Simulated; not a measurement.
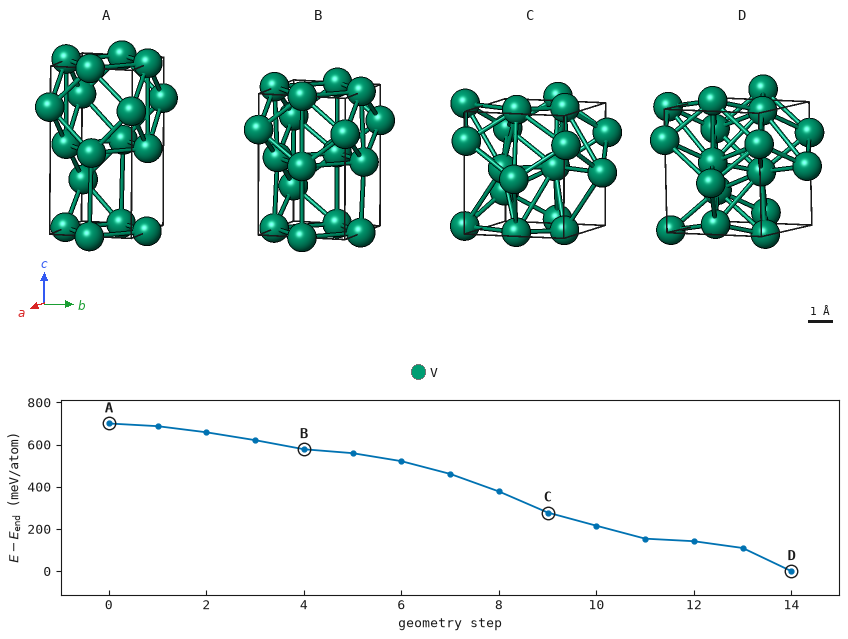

Frames of a relaxation of solid V (a generated structure, set up in P1) (coarse preliminary run), marked on the history of the run. Style: ball-and-stick. Shown: the cell of the calculation, slightly off an axis.

Level of theory: DFT PBE, scalar-relativistic, plane waves, PAW.

The input:
```yaml
crystal:
  lattice:
    - [-0.0262358596, 3.6947386392, -0.0018564772]
    - [0.0167116554, -0.0018564772, 3.6403399398]
    - [7.0840513674, -0.0524717191, 0.0334233109]
  atoms:
    - { symbol: V, position: [0.0146499021, 1.0239269274, 0.249475628] }
    - { symbol: V, position: [0.003541228, -0.0063704541, 0.7567750357] }
    - { symbol: V, position: [0.4854629945, -0.0087822088, 0.0019693506] }
    - { symbol: V, position: [0.5001486118, 0.002234463, 0.4973001176] }
    - { symbol: V, position: [-0.0055385689, 0.4829984406, -0.0014691887] }
    - { symbol: V, position: [1.0017358325, 0.5059928319, 0.4959490568] }
basis:
  ecutwfc: 420
kpoints:
  mp_grid: { grid: [6, 6, 4] }
hamiltonian:
  xc: pbe
scf:
  occupations: { method: gaussian, width: 0.2 }
  lower_state_search: "off"
output:
  forces: true
  stress: true
  eigenvalues: true
relax:
  adjacent_minimum: "off"
  f_tol: 0.025
  max_steps: 60
  cell: { stress_tol: 0.25 }
```

Run as
```bash
dft run input.yaml --threads 1 --pin off --max-ram 2560MiB --backend cpu --events-out ev --progress --plain --runs-dir out
```

Q: What happens along the run?

A: The run was cut off at its time limit before the relaxation converged, so the last structure is only a point on the way. Over 14 geometry steps the energy falls by 700 meV per atom. Largest force component: 0.45 eV/Å at the start, 1.1 eV/Å at the end. The pressure goes from −1.48 to −0.91 GPa. The largest move relative to the cell is that of V6, 1.23 Å roughly along [2 1 0]. Cell: a 3.695 → 4.069 Å (+10.1 %), b 3.640 → 4.007 Å (+10.1 %), c 7.084 → 5.210 Å (−26.5 %), α 89.5° → 92.0°, β 90.8° → 88.4°, γ 90.1° → 110.3°. Volume −16.5 %. Some distances before and after: V5–V6 5.124 → 2.998 Å, V3–V4 5.098 → 3.020 Å, V4–V6 2.590 → 4.426 Å, V3–V5 2.550 → 4.365 Å. New near contacts form: V1–V2 (3.49 → 2.61 Å), V1–V2 (3.60 → 2.60 Å), V1–V3 (4.30 → 3.08 Å), V1–V4 (4.53 → 3.08 Å). Near contacts open: V3–V5 (2.55 → 4.37 Å), V4–V6 (2.59 → 4.43 Å). The space group stays P1 (No. 1). The run took 8.8 min on 1 thread of Arm Neoverse V2 (shared host), peak memory 0.48 GiB. From step 0 to 4: V1 moves most (0.13 Å), volume −2.5 %, energy −122 meV per atom. From step 4 to 9: V atoms move most (0.94 Å), volume −7.9 %, energy −300 meV per atom. From step 9 to 14: V4 moves most (0.48 Å), volume −6.9 %, energy −278 meV per atom.

```
step  E − E(0), meV/atom  largest force component, eV/Å  pressure, GPa  volume, Å³/atom
   0                0.00                         0.4482          -1.48           15.879
   1              -12.75                         0.3003           0.09           15.651
   2              -41.79                         0.2831           3.69           15.201
   3              -79.09                         0.5957           4.09           15.153
   4             -122.15                         0.3539           1.02           15.476
   5             -140.76                         0.3644          -0.90           15.634
   6             -178.68                         0.7659          -1.54           15.490
   7             -239.11                         0.8309          -2.41           15.212
   8             -322.31                         0.8371          -3.43           14.838
   9             -422.22                         0.6340          -1.43           14.251
  10             -484.82                         0.5133           1.27           13.872
  11             -546.13                         0.4045          -2.19           13.752
  12             -558.28                         0.2989           0.80           13.503
  13             -590.40                         1.0446          -2.11           13.371
  14             -700.39                         1.0897          -0.91           13.267
```
